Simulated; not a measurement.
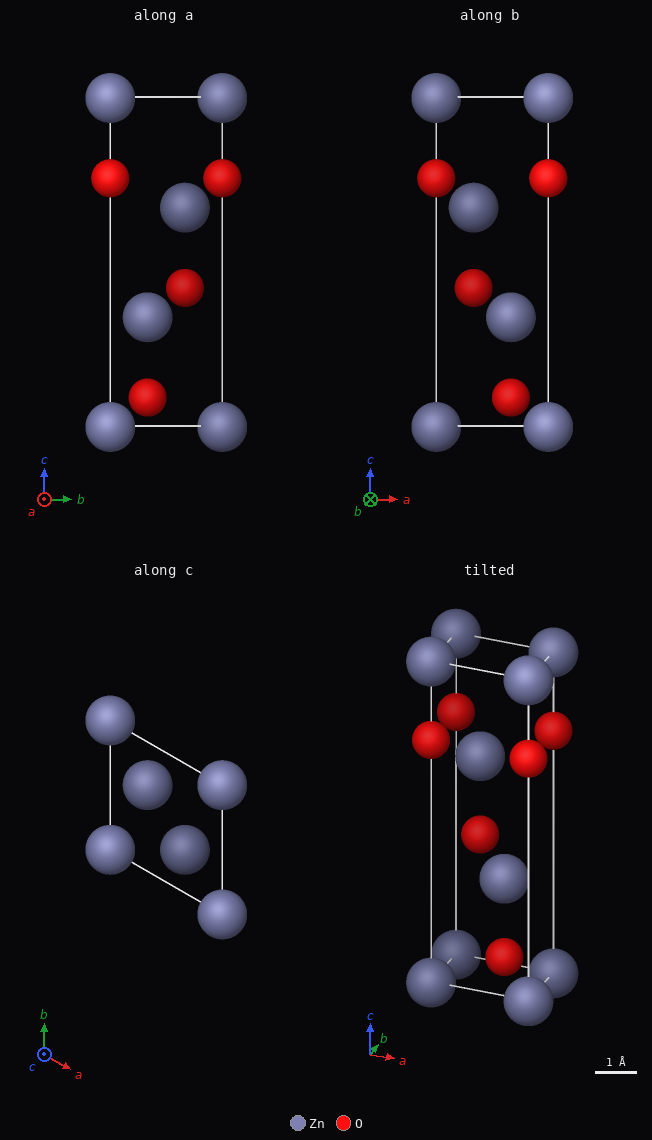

Drawn in the spheres-only manner and seen along the a axis, along the b axis, along the c axis and slightly off an axis. The conventional unit cell is drawn as a box.

Lattice parameters: a = 3.1549 Å, b = 3.1549 Å, c = 8.0257 Å, α = 90.000°, β = 90.000°, γ = 120.000°.

Write down what is shown as a CIF with its space group and independent sites, with free fractional coordinates to two decimals.

```cif
data_structure
_symmetry_space_group_name_H-M 'R 3 m :H'
_symmetry_Int_Tables_number 160
_cell_length_a 3.1549
_cell_length_b 3.1549
_cell_length_c 8.0257
_cell_angle_alpha 90.000
_cell_angle_beta 90.000
_cell_angle_gamma 120.000
_cell_volume 69.18
loop_
_atom_site_label
_atom_site_type_symbol
_atom_site_symmetry_multiplicity
_atom_site_Wyckoff_symbol
_atom_site_fract_x
_atom_site_fract_y
_atom_site_fract_z
_atom_site_occupancy
Zn1 Zn 3 a 0.6667 0.3333 0.33 1
O1 O 3 a 0.6667 0.3333 0.09 1
```

The model was built from a structure type filled with these elements by a generator (whether the compound takes this form wasn't checked). The cell was then strained or its atoms displaced on purpose. A calculation with the program used it as input.

At this level of theory the cell isn't at rest (compressed, at 5 GPa), so its distances can differ from those at equilibrium, the more so the softer the solid.

The HSE06 single point behind this (2 atoms in its input) took 32 s of wall time on 2 threads of Arm Neoverse V1. Launch command: `dft run input.yaml --threads 2 --pin off --max-ram 2211MiB --backend cpu --events-out ev --progress --plain --runs-dir out`. The host was shared, so the time is rough. The program was a development build.
